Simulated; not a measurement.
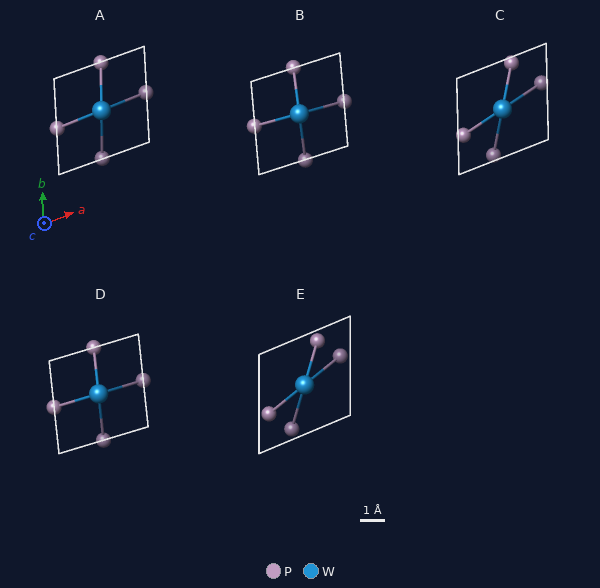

5 geometries from one relaxation of solid P₂W (built on the random type) (coarse preliminary run), in shuffled order. A ball-and-stick model of the cell of the calculation, seen along the c axis.

Case: random cell with space group Cmcm (No. 63).

All numbers below come from DFT PBE, scalar-relativistic, plane waves, PAW. Set-up: plane-wave cutoff 420 eV; k-point mesh 4 × 4 × 4; occupations gaussian; smearing width 0.1 eV; no spin polarisation; cell and atoms relaxed; force threshold 0.04 eV/Å; at most 70 steps.

Question: Put them in the order of the run, from the start to the converged end.

Answer: E, C, A, B, D. They are steps 0, 1, 3, 4, 9, at +1.627 eV per cell of the calculation, +0.593 eV per cell of the calculation, +0.171 eV per cell of the calculation, +58.7 meV per cell of the calculation relative to the last. Over 8 accepted moves (9 points after the start) the energy falls by 1.627 eV per cell of the calculation. The largest force component goes from 1 to 0.00062 eV/Å. Pressure: −4.98 GPa at the start and 0.08 GPa at the end. The SCF was repeated once at an unchanged geometry on a basis and grid sized afresh for the cell, which shifted the energy by 2.2 meV per cell of the calculation at most. The largest moves relative to the cell, 0.65 Å, are those of P atoms. W stays in place. Cell: a = b 4.289 → 4.033 Å (−6.0 %), c 6.014 → 6.170 Å (+2.6 %), γ 67.2° → 79.3°. Volume −3.3 %. Near-neighbour distances that change, for instance: P–W 2.869 → 2.539 Å, P–P 2.383 → 2.572 Å, W–W 3.007 → 3.085 Å, P–W 2.494 → 2.539 Å. Bond angles that change, for instance: W–P–W 155.2° → 180.0°, P–P–W 99.5° → 120.4°, P–P–W 72.0° → 59.6°. The space group (tolerance 0.01 Å) goes from Cmcm (No. 63) to Cmmm (No. 65).

The PBE cell relaxation behind this (6 atoms in its input) took 51 s of wall time on one thread of Arm Neoverse V1, with a peak memory of 0.37 GiB. Launch command: `dft run input.yaml --threads 1 --pin off --max-ram 2560MiB --backend cpu --events-out ev --progress --plain --runs-dir out`. The host was shared, so the time is rough. The program was a development build.
